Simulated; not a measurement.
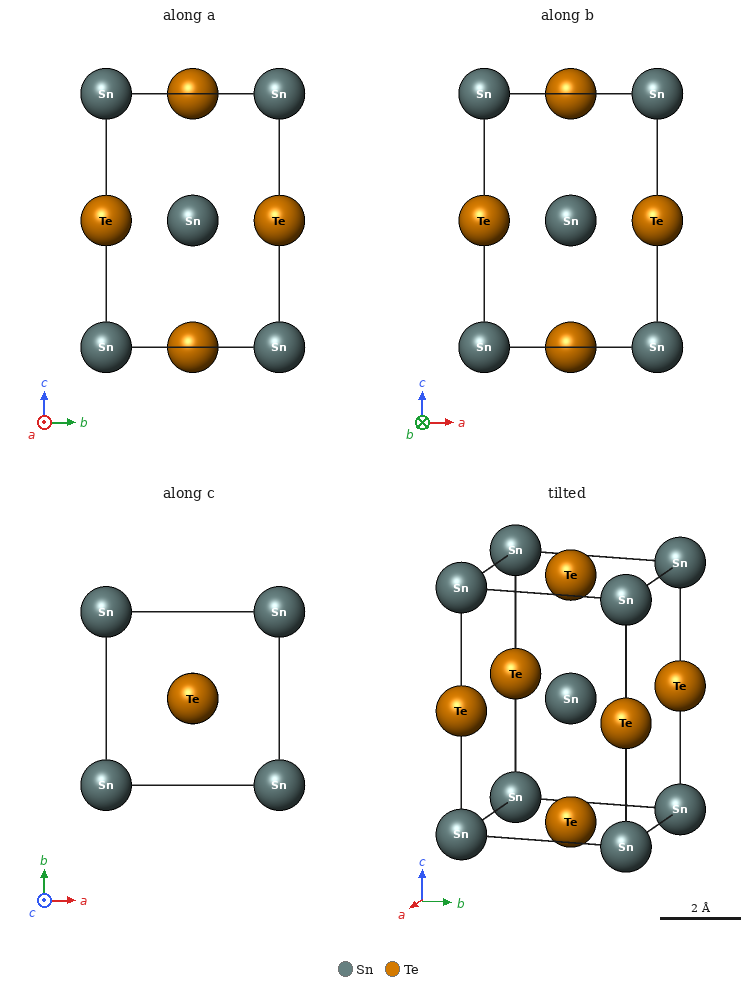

This spheres-only model is shown along the a axis, along the b axis, along the c axis and slightly off an axis. One conventional unit cell is outlined, and atoms on its boundary appear in each equivalent place.

Lattice parameters: a = 4.3751 Å, b = 4.3751 Å, c = 6.4009 Å, α = 90.000°, β = 90.000°, γ = 90.000°.

Q: Give the structure in the form of a CIF with its space group and independent sites.

A:
```cif
data_structure
_symmetry_space_group_name_H-M 'I 4/m m m'
_symmetry_Int_Tables_number 139
_cell_length_a 4.3751
_cell_length_b 4.3751
_cell_length_c 6.4009
_cell_angle_alpha 90.000
_cell_angle_beta 90.000
_cell_angle_gamma 90.000
_cell_volume 122.52
loop_
_atom_site_label
_atom_site_type_symbol
_atom_site_symmetry_multiplicity
_atom_site_Wyckoff_symbol
_atom_site_fract_x
_atom_site_fract_y
_atom_site_fract_z
_atom_site_occupancy
Sn1 Sn 2 a 0.0000 0.0000 0.0000 1
Te1 Te 2 b 0.5000 0.5000 0.0000 1
```

The starting point was a structure type filled with these elements by a generator (whether the compound takes this form wasn't checked). The cell was then strained or its atoms displaced on purpose. A calculation with the program used it as input.

Time and hardware: the HSE06 single point behind this (2 atoms in its input) took 34 s on one NVIDIA H100 GPU, with 2 threads of AMD EPYC 7R13 (Zen 3). The host was shared, so the time is rough. The program was a development build.
